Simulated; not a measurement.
**ZrN: geometry relaxation (part 1 of 2)**

The run: geometry relaxation of ZrN (Fm-3m, 2 atoms in the cell). Method and program: DFT, PBE, PAW with the program's default frozen-core files, scalar-relativistic, no spin polarisation.

The structure was built on a prototype by a generator; it need not be a known phase. It belongs to a series of runs on one base structure; here: cell relaxed at zero pressure. Figures and captions count atoms from 1; the log counts them from 0 in places.

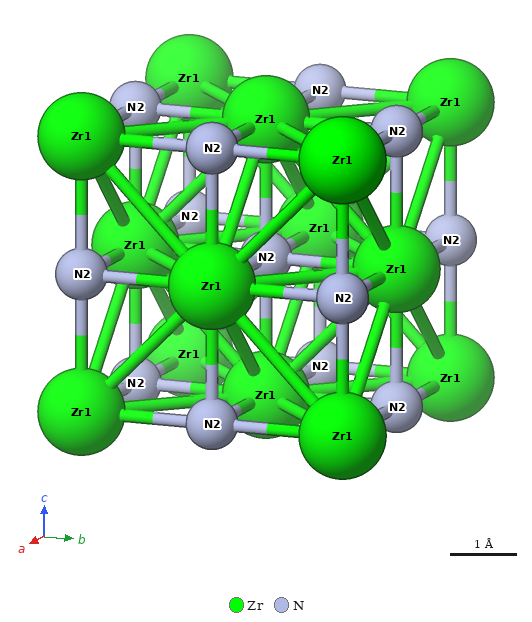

The structure as given in the input (ball-and-stick view of the cell 4 times as large as that of the calculation, set on its symmetry axes, seen slightly off an axis; atoms are numbered from 1 in the order of the input). Near neighbours in the crystal (not all of them lie inside the picture): Zr has 6 N at 2.15 Å and 12 Zr at 3.05 Å; N has 6 Zr at 2.15 Å.

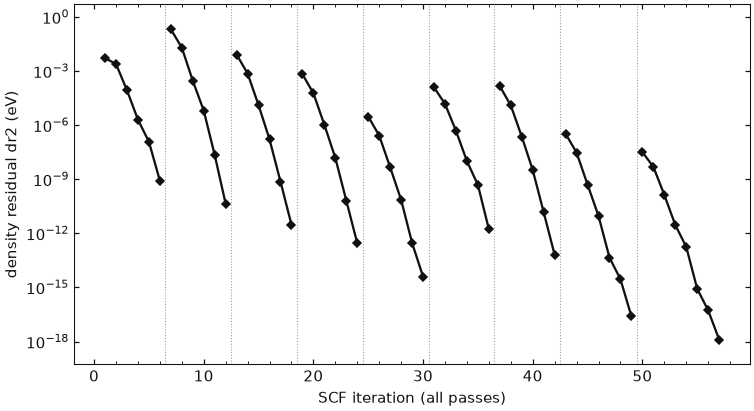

Convergence of the self-consistent field: density residual dr2 against the SCF iteration. The dotted lines part the SCF passes of the relaxation: geometry steps, rejected trials and re-solves on a re-selected basis. The 9 passes take 6 to 8 iterations each, 57 in all.

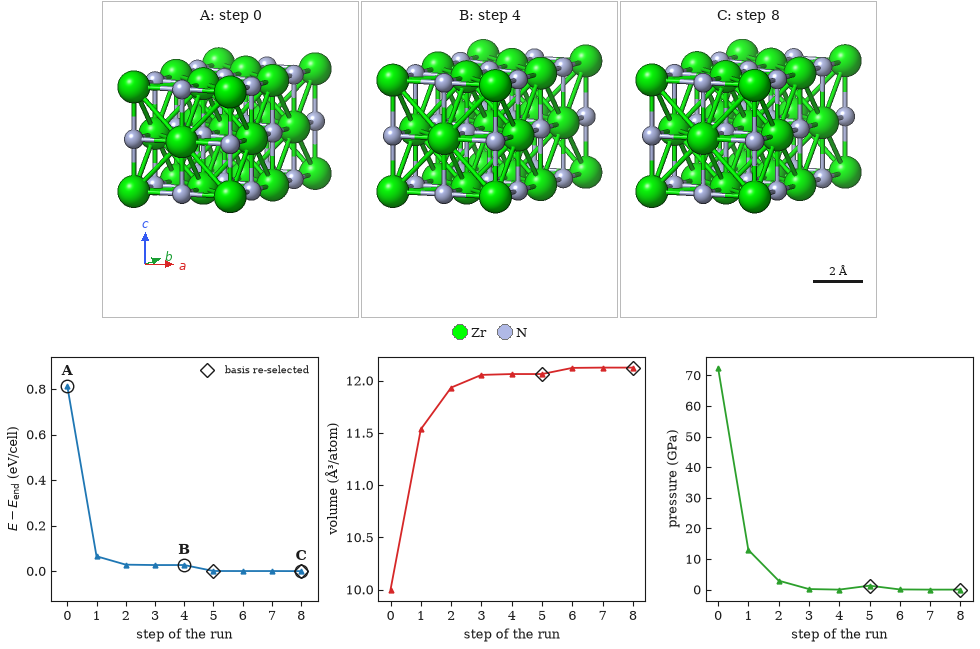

Frames of the relaxation (ball-and-stick view of the cell 4 times as large as that of the calculation, set on its symmetry axes, repeated 1 × 2 × 1, seen slightly off an axis) above the curves, on which the letters mark them (the first geometry is step 0 here and step 1 in the log).

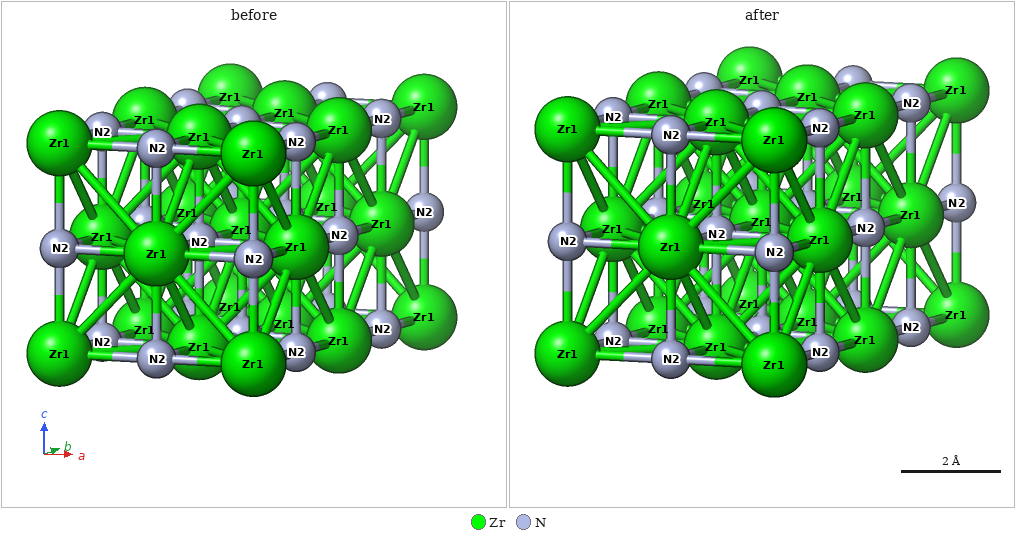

Before (left) and after (right) the relaxation, at one scale (ball-and-stick view of the cell 4 times as large as that of the calculation, set on its symmetry axes, repeated 1 × 2 × 1, seen slightly off an axis). Over 6 geometry steps the energy falls by 0.812 eV per cell of the calculation. All forces vanish by symmetry, so only the cell relaxes. The pressure goes from 72.53 to 0.01 GPa. 1 further SCF at an unchanged geometry re-selected the plane-wave basis for the new cell. The atoms keep their places relative to the cell (all moves are under 0.005 Å). The volume changes by +21.3 %, with a = b = c 4.309 → 4.595 Å (+6.6 %). Among the contacts that change: Zr1–Zr1 3.047 → 3.249 Å, Zr1–N2 2.154 → 2.297 Å. The space group stays Fm-3m (No. 225). The energy change given includes the shifts at the re-selections in mid-walk, which come without any move. A last SCF at the same geometry on a re-selected plane-wave basis shifts the energy by −0.3 meV per cell of the calculation. (Atoms are counted from 1 in the order of the input.)

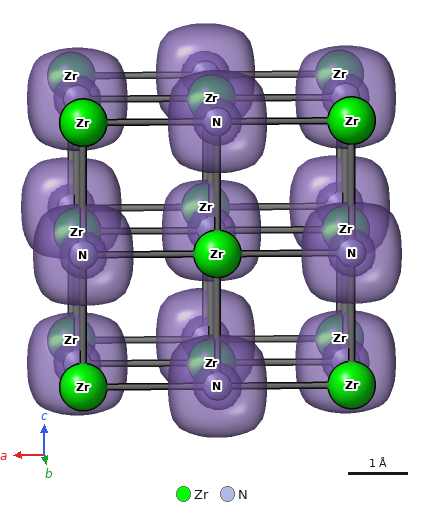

Isosurface of the electron localisation function at 0.65 (purple), seen at an oblique angle. Core shells and regions of very low density are left out. Sticks mark near contacts. The outline is the cell set on symmetry axes. Profiles from the grid: Zr–N (2.30 Å): the ELF peaks at about 0.80 in the valence shell of N, 0.7 Å from its nucleus, and drops to about 0.15 between the two atoms (a polar contact without a shared pair, in a metal). The fields are those of the smooth PAW valence density.

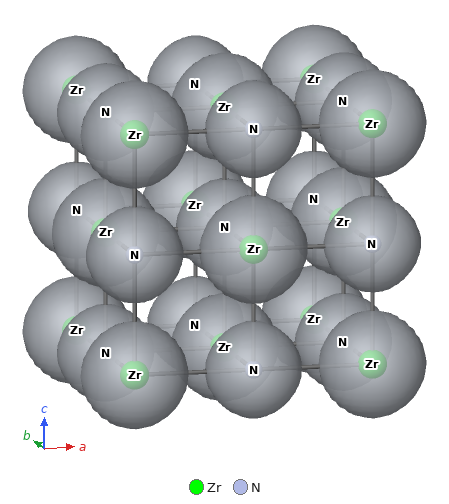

Isosurface of the valence charge density (pseudo) at 0.6 e/Å³ (grey), seen slightly off an axis. Sticks mark near contacts. The outline is the cell set on symmetry axes. At this value the density breaks into separate islands; it holds about 70 % of the electrons treated as valence (semicore included). It is pinched off along the Zr–N (2.30 Å) contacts. On the grid the lowest density along these lines, outside the cores, is 0.44 e/Å³ (Zr–N, 2.30 Å).

These pictures come from the run below.

## The input
```yaml
crystal:
  lattice:
    - [0.0, 2.15443469, 2.15443469]
    - [2.15443469, 0.0, 2.15443469]
    - [2.15443469, 2.15443469, 0.0]
  atoms:
    - { symbol: Zr, position: [0.0, 0.0, 0.0] }
    - { symbol: "N", position: [0.5, 0.5, 0.5] }
kpoints:
  mp_grid: { grid: [17, 17, 17] }
scf:
  occupations: { method: fermi_dirac, width: 0.05 }
hamiltonian:
  xc: pbe
  pseudopotentials: { kind: paw }
output:
  forces: true
  stress: true
  write_density: true
  write_potential: true
  elf: true
  volumetric_format: npy
relax:
  f_tol: 0.005
  max_steps: 40
  cell: {}
```

Launched with:
```bash
dft run input.yaml --threads 1 --pin off --max-ram 2048MiB --backend cpu --events-out ev --progress --plain --runs-dir out
```

## What the program printed
```
Engine: dft, aarch64-unknown-linux-gnu
Pseudopotentials: kind: paw
Pseudopotential: Zr, paw, valence charge 12, recommended cutoff 420 eV (normal), Zr.paw
Pseudopotential: N, paw, valence charge 5, recommended cutoff 420 eV (normal), N.paw
Functional definition: PBE
  parameter kappa = 0.804
  parameter beta = 0.06672455060314922
  exchange = pbe_x(kappa = kappa, mu = beta*pi^2/3)
  correlation = pbe_c(beta = beta)
Crystal: 2 atoms, lattice volume = 20.000 Å³
Basis set: ecut = 420 eV, 387 PW (Γ), exchange–correlation on 48×48×48 points (8 copies of the dense FFT grid, shifted against one another)
Bands: 13, of which v1, the nominal top of the filled ones, is band 9 counted from 1 (8 counted from 0)
Symmetry: 48 space group operations
Space group: Fm-3m (ITA 225), of the structure as read, at distance tolerance 2.7e-5 Å
k-points: 165 of 4913
Non-local potential: Zr, projectors of the file, l = 0: 3, l = 1: 2, l = 2: 2, l = 3: 2
Non-local potential: N, projectors of the file, l = 0: 2, l = 1: 2, l = 2: 1
PAW form: soft (Blöchl's): semilocal exchange-correlation on the pseudo side does not see the compensation charge
PAW one-centre angular grid: Zr, 590 points (default); XC on 64 Gauss nodes
PAW one-centre angular grid: N, 110 points (default); XC on 64 Gauss nodes
Initial density: superposition of atomic densities (neutral atoms: chi_scale 0, normalization atom), corrected by the library's trained network
Initial wavefunctions: pseudopotential atomic-orbital guess
Functional: x = pbe(κ = 0.804, μ = 0.2195149727645171), c = pbe(β = 0.06672455060314922)
SCF iter   1: F=—  HF=-4570.501294 eV  |F-HF|=—  |Δ(HF+E_count)|=         —  Δρ=4.54e-3  dr2=5.16e-3  ethr=1.77e-3  ⟨swp⟩=5.1  Hψ=11017  notcnv=0
preconditioner: auto → none  [metal: Δε(μ)=0.078 eV  Ē_g=20.090 eV  σ=0.050 eV  W_gap=0.36  n_scr=8 (ndim 8)  ℏωp=32.2 eV  f_vac=0.000  D(μ)=0.53/eV (n_scr^D=0)  sad-step TF]
SCF iter   2: F=—  HF=-4570.500458 eV  |F-HF|=—  |Δ(HF+E_count)|=   8.36e-4  Δρ=3.08e-3  dr2=2.47e-3  ethr=3.04e-5  ⟨swp⟩=1.2  Hψ=3490  notcnv=0
SCF iter   3: F=—  HF=-4570.499810 eV  |F-HF|=—  |Δ(HF+E_count)|=   6.49e-4  Δρ=6.89e-4  dr2=8.57e-5  ethr=1.46e-5  ⟨swp⟩=2.4  Hψ=2986  notcnv=0
SCF iter   4: F=—  HF=-4570.499787 eV  |F-HF|=—  |Δ(HF+E_count)|=   2.24e-5  Δρ=1.59e-4  dr2=2.02e-6  ethr=5.04e-7  ⟨swp⟩=2.1  Hψ=2549  notcnv=0
SCF iter   5: F=—  HF=-4570.499786 eV  |F-HF|=—  |Δ(HF+E_count)|=   1.29e-6  Δρ=3.33e-5  dr2=1.20e-7  ethr=1.19e-8  ⟨swp⟩=2.7  Hψ=3601  notcnv=0
SCF iter   6: F=-4570.499786 eV  HF=-4570.499786 eV  |F-HF|=4.64e-10  |Δ(HF+E_count)|=   5.17e-8  Δρ=2.81e-6  dr2=8.30e-10  ethr=5.88e-10  ⟨swp⟩=7.3  Hψ=10692  notcnv=0
SCF 1 converged in 6 iterations: F = -4570.499786 eV  dr2 = 8.30e-10
  greatest PAW one-centre occupation: 0.996 electrons in one spin orbital (limit 2), on the Zr atom at site 0 (counted from 0), in its partial waves of l = 0
relax step   1: F+E_penalty+E_count = -4570.49978589 eV  Δ(F+E_penalty+E_count) = +0.000e0 eV  max|allowed force component| = 6.968e-30 eV/Å  Δτ_max = 0.0000 Å  P = +72.528 GPa  Ω = 20.000 Å³  (6 SCF iters, dr2 threshold 1.00e-7 eV, accepted)
Crystal: 2 atoms, lattice volume = 23.070 Å³
Basis set: ecut = 420 eV, 459 PW (Γ), exchange–correlation on 48×48×48 points (8 copies of the dense FFT grid, shifted against one another)
Initial density: handed on by an earlier stage of this run
Initial wavefunctions: those handed on with the density
iter 1 solved again at ethr=1.21e-3 eV; its pass at ethr=3.10e-3 eV (dr2=2.06e-1 eV) is discarded
SCF iter   1: F=—  HF=-4571.295370 eV  |F-HF|=—  |Δ(HF+E_count)|=         —  Δρ=2.88e-2  dr2=2.06e-1  ethr=1.21e-3  ⟨swp⟩=1.0  Hψ=14149  notcnv=0
preconditioner: auto → none  [metal: Δε(μ)=0.025 eV  Ē_g=19.060 eV  σ=0.050 eV  W_gap=0.12  n_scr=8 (ndim 8)  ℏωp=29.9 eV  f_vac=0.000  D(μ)=0.61/eV (n_scr^D=0)]
SCF iter   2: F=—  HF=-4571.251466 eV  |F-HF|=—  |Δ(HF+E_count)|=   4.39e-2  Δρ=8.13e-3  dr2=1.99e-2  ethr=1.21e-3  ⟨swp⟩=2.2  Hψ=3396  notcnv=0
SCF iter   3: F=—  HF=-4571.247175 eV  |F-HF|=—  |Δ(HF+E_count)|=   4.29e-3  Δρ=1.27e-3  dr2=2.90e-4  ethr=1.17e-4  ⟨swp⟩=2.0  Hψ=3444  notcnv=0
SCF iter   4: F=—  HF=-4571.247159 eV  |F-HF|=—  |Δ(HF+E_count)|=   1.65e-5  Δρ=2.05e-4  dr2=6.41e-6  ethr=1.71e-6  ⟨swp⟩=1.9  Hψ=2721  notcnv=0
SCF iter   5: F=—  HF=-4571.247156 eV  |F-HF|=—  |Δ(HF+E_count)|=   2.94e-6  Δρ=1.61e-5  dr2=2.21e-8  ethr=3.77e-8  ⟨swp⟩=2.6  Hψ=3353  notcnv=0
SCF iter   6: F=-4571.247156 eV  HF=-4571.247156 eV  |F-HF|=2.09e-11  |Δ(HF+E_count)|=   2.80e-8  Δρ=8.04e-7  dr2=4.34e-11  ethr=1.30e-10  ⟨swp⟩=4.7  Hψ=11055  notcnv=0
SCF 2 converged in 6 iterations: F = -4571.247156 eV  dr2 = 4.34e-11
relax step   2: F+E_penalty+E_count = -4571.24715596 eV  Δ(F+E_penalty+E_count) = -7.474e-1 eV  max|allowed force component| = 2.498e-29 eV/Å  Δτ_max = 0.0000 Å  P = +12.980 GPa  Ω = 23.070 Å³  energy of the carried Pulay correction = -8.674e-3 eV  (6 SCF iters, dr2 threshold 2.00e-7 eV, accepted)
Crystal: 2 atoms, lattice volume = 23.867 Å³
iter 1 solved again at ethr=4.83e-5 eV; its pass at ethr=3.10e-3 eV (dr2=8.21e-3 eV) is discarded
SCF iter   1: F=—  HF=-4571.285888 eV  |F-HF|=—  |Δ(HF+E_count)|=         —  Δρ=5.61e-3  dr2=8.18e-3  ethr=4.83e-5  ⟨swp⟩=1.0  Hψ=13706  notcnv=0
preconditioner: auto → none  [metal: Δε(μ)=0.039 eV  Ē_g=18.894 eV  σ=0.050 eV  W_gap=0.19  n_scr=8 (ndim 8)  ℏωp=29.4 eV  f_vac=0.000  D(μ)=0.69/eV (n_scr^D=0)]
SCF iter   2: F=—  HF=-4571.284155 eV  |F-HF|=—  |Δ(HF+E_count)|=   1.73e-3  Δρ=1.51e-3  dr2=7.26e-4  ethr=4.81e-5  ⟨swp⟩=2.0  Hψ=2500  notcnv=0
SCF iter   3: F=—  HF=-4571.284004 eV  |F-HF|=—  |Δ(HF+E_count)|=   1.51e-4  Δρ=2.52e-4  dr2=1.28e-5  ethr=4.27e-6  ⟨swp⟩=2.1  Hψ=2527  notcnv=0
SCF iter   4: F=—  HF=-4571.284002 eV  |F-HF|=—  |Δ(HF+E_count)|=   1.78e-6  Δρ=3.61e-5  dr2=1.61e-7  ethr=7.51e-8  ⟨swp⟩=2.2  Hψ=2743  notcnv=0
iter 5 did not close the SCF: its close was put off for the readings that it lacked (scf_convergence_deferred on its scf_iter line)
SCF iter   5: F=-4571.284002 eV  HF=-4571.284002 eV  |F-HF|=8.79e-10  |Δ(HF+E_count)|=   7.00e-8  Δρ=2.95e-6  dr2=7.37e-10  ethr=9.46e-10  ⟨swp⟩=2.3  Hψ=3384  notcnv=0
SCF iter   6: F=-4571.284002 eV  HF=-4571.284002 eV  |F-HF|=0.00e0  |Δ(HF+E_count)|=  9.40e-10  Δρ=1.48e-7  dr2=3.02e-12  ethr=4.34e-12  ⟨swp⟩=4.0  Hψ=10242  notcnv=0
SCF 3 converged in 6 iterations: F = -4571.284002 eV  dr2 = 3.02e-12
relax step   3: F+E_penalty+E_count = -4571.28400185 eV  Δ(F+E_penalty+E_count) = -3.685e-2 eV  max|allowed force component| = 4.552e-30 eV/Å  Δτ_max = 0.0000 Å  P = +2.929 GPa  Ω = 23.867 Å³  energy of the carried Pulay correction = -1.073e-2 eV  (6 SCF iters, dr2 threshold 2.00e-7 eV, accepted)
Crystal: 2 atoms, lattice volume = 24.110 Å³
iter 1 solved again at ethr=4.25e-6 eV; its pass at ethr=3.10e-3 eV (dr2=7.22e-4 eV) is discarded
SCF iter   1: F=—  HF=-4571.285887 eV  |F-HF|=—  |Δ(HF+E_count)|=         —  Δρ=1.59e-3  dr2=6.66e-4  ethr=4.25e-6  ⟨swp⟩=1.0  Hψ=12070  notcnv=0
preconditioner: auto → none  [metal: Δε(μ)=0.034 eV  Ē_g=18.841 eV  σ=0.050 eV  W_gap=0.16  n_scr=8 (ndim 8)  ℏωp=29.3 eV  f_vac=0.000  D(μ)=0.71/eV (n_scr^D=0)]
SCF iter   2: F=—  HF=-4571.285747 eV  |F-HF|=—  |Δ(HF+E_count)|=   1.40e-4  Δρ=4.25e-4  dr2=5.87e-5  ethr=3.92e-6  ⟨swp⟩=2.0  Hψ=2486  notcnv=0
SCF iter   3: F=—  HF=-4571.285733 eV  |F-HF|=—  |Δ(HF+E_count)|=   1.38e-5  Δρ=7.17e-5  dr2=1.05e-6  ethr=3.45e-7  ⟨swp⟩=2.1  Hψ=2524  notcnv=0
iter 4 did not close the SCF: its close was put off for the readings that it lacked (scf_convergence_deferred on its scf_iter line)
SCF iter   4: F=-4571.285733 eV  HF=-4571.285733 eV  |F-HF|=3.68e-9  |Δ(HF+E_count)|=   2.35e-8  Δρ=1.10e-5  dr2=1.52e-8  ethr=6.20e-9  ⟨swp⟩=2.0  Hψ=2572  notcnv=0
iter 5 did not close the SCF: its close was put off for the readings that it lacked (scf_convergence_deferred on its scf_iter line)
SCF iter   5: F=-4571.285733 eV  HF=-4571.285733 eV  |F-HF|=8.64e-11  |Δ(HF+E_count)|=   6.41e-9  Δρ=8.95e-7  dr2=6.51e-11  ethr=8.95e-11  ⟨swp⟩=2.4  Hψ=3394  notcnv=0
SCF iter   6: F=-4571.285733 eV  HF=-4571.285733 eV  |F-HF|=3.64e-12  |Δ(HF+E_count)|=  9.19e-11  Δρ=6.53e-8  dr2=2.84e-13  ethr=1.00e-12  ⟨swp⟩=3.4  Hψ=9168  notcnv=0
SCF 4 converged in 6 iterations: F = -4571.285733 eV  dr2 = 2.84e-13
relax step   4: F+E_penalty+E_count = -4571.28573340 eV  Δ(F+E_penalty+E_count) = -1.732e-3 eV  max|allowed force component| = 4.733e-30 eV/Å  Δτ_max = 0.0000 Å  P = +0.185 GPa  Ω = 24.110 Å³  energy of the carried Pulay correction = -1.134e-2 eV  (6 SCF iters, dr2 threshold 2.00e-7 eV, accepted)
Crystal: 2 atoms, lattice volume = 24.127 Å³
iter 1 solved again at ethr=1.89e-8 eV; its pass at ethr=3.10e-3 eV (dr2=3.21e-6 eV) is discarded
SCF iter   1: F=—  HF=-4571.285704 eV  |F-HF|=—  |Δ(HF+E_count)|=         —  Δρ=1.06e-4  dr2=2.97e-6  ethr=1.89e-8  ⟨swp⟩=1.0  Hψ=11416  notcnv=0
preconditioner: auto → none  [metal: Δε(μ)=0.032 eV  Ē_g=18.840 eV  σ=0.050 eV  W_gap=0.16  n_scr=8 (ndim 8)  ℏωp=29.3 eV  f_vac=0.000  D(μ)=0.72/eV (n_scr^D=0)]
SCF iter   2: F=—  HF=-4571.285702 eV  |F-HF|=—  |Δ(HF+E_count)|=   2.58e-6  Δρ=2.85e-5  dr2=2.64e-7  ethr=1.75e-8  ⟨swp⟩=2.1  Hψ=2489  notcnv=0
iter 3 did not close the SCF: its close was put off for the readings that it lacked (scf_convergence_deferred on its scf_iter line)
SCF iter   3: F=-4571.285702 eV  HF=-4571.285702 eV  |F-HF|=1.43e-9  |Δ(HF+E_count)|=   5.43e-8  Δρ=4.78e-6  dr2=4.58e-9  ethr=1.55e-9  ⟨swp⟩=2.1  Hψ=2523  notcnv=0
iter 4 did not close the SCF: its close was put off for the readings that it lacked (scf_convergence_deferred on its scf_iter line)
SCF iter   4: F=-4571.285702 eV  HF=-4571.285702 eV  |F-HF|=1.36e-11  |Δ(HF+E_count)|=  1.55e-10  Δρ=7.38e-7  dr2=7.19e-11  ethr=2.70e-11  ⟨swp⟩=2.0  Hψ=2573  notcnv=0
iter 5 did not close the SCF: its close was put off for the readings that it lacked (scf_convergence_deferred on its scf_iter line)
SCF iter   5: F=-4571.285702 eV  HF=-4571.285702 eV  |F-HF|=9.09e-13  |Δ(HF+E_count)|=  2.82e-11  Δρ=5.77e-8  dr2=2.93e-13  ethr=1.00e-12  ⟨swp⟩=1.1  Hψ=2201  notcnv=0
SCF iter   6: F=-4571.285702 eV  HF=-4571.285702 eV  |F-HF|=9.09e-13  |Δ(HF+E_count)|=    0.00e0  Δρ=5.83e-9  dr2=3.96e-15  ethr=1.00e-12  ⟨swp⟩=3.1  Hψ=7804  notcnv=0
SCF 5 converged in 6 iterations: F = -4571.285702 eV  dr2 = 3.96e-15
relax step   5: F+E_penalty+E_count = -4571.28570168 eV  Δ(F+E_penalty+E_count) = +3.172e-5 eV  max|allowed force component| = 3.451e-30 eV/Å  Δτ_max = 0.0000 Å  P = +0.003 GPa  Ω = 24.127 Å³  energy of the carried Pulay correction = -1.138e-2 eV  (6 SCF iters, accepted)
Initial wavefunctions: pseudopotential atomic-orbital guess (no wavefunctions were taken with the density)
iter 1 solved again at ethr=7.50e-7 eV; its pass at ethr=3.10e-3 eV (dr2=1.27e-4 eV) is discarded
```

Timing: the run behind this (2 atoms in its input) took 30 s on one thread of Arm Neoverse V1, with a peak memory of 0.35 GiB. The host was shared, so the time is rough. The program was a development build.
